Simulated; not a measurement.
The calculation's input:

```
crystal:
  lattice:
    - [2.5224189946, 0.0, 0.0]
    - [0.0, 2.5224189946, 0.0]
    - [0.0, 0.0, 2.5224189946]
  atoms:
    - { symbol: Ru, position: [0.0, 0.0, 0.0] }
hamiltonian:
  xc: revpbe
  pseudopotentials:
    kind: paw
    paw:
      Ru: "pseudopotentials/Ru.paw"
basis:
  ecutwfc: 420
  fft_grid_basis: typed
kpoints:
  mp_grid: { grid: [20, 20, 20], shift: [0, 0, 0] }
magnetization:
  spin_polarized: false
scf:
  occupations: { method: fermi_dirac, width: 0.1 }
output:
  write_density: true
  write_potential: true
  elf: true
  volumetric_format: npy
```

Below, planes, directions and counts refer to the conventional cell (a = 2.52 Å, b = 2.52 Å, c = 2.52 Å, α = 90.00°, β = 90.00°, γ = 90.00°).

Space group Pm-3m; set up as Ru, simple cubic; a generated structure, not necessarily the stable one; computed without spin polarisation.

The calculation used DFT, revPBE, plane waves (420 eV) with PAW, scalar-relativistic.

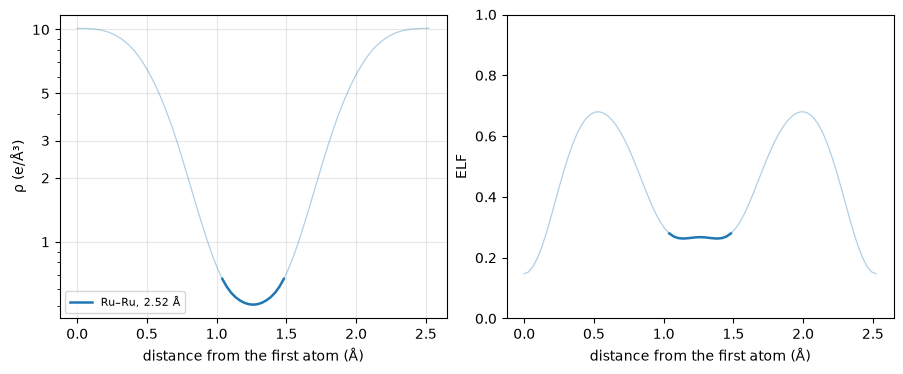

Ru. Valence electron density and electron localisation function along straight lines between neighbouring atoms. Thin, pale parts lie inside the atomic spheres.

In a PAW calculation such maps are meaningful between the atoms, not at the nuclei.

**What can be read from the curves?**

Ru–Ru (2.52 Å): ρ is about 0.51 e/Å³ halfway; the ELF is about 0.25 at the midpoint: no localised pair shows between them.

Cost: the run behind this took 0.87 s of wall time on 2 threads of AMD EPYC 9R45 (Zen 5). The host was shared with other jobs. The program was a development build.
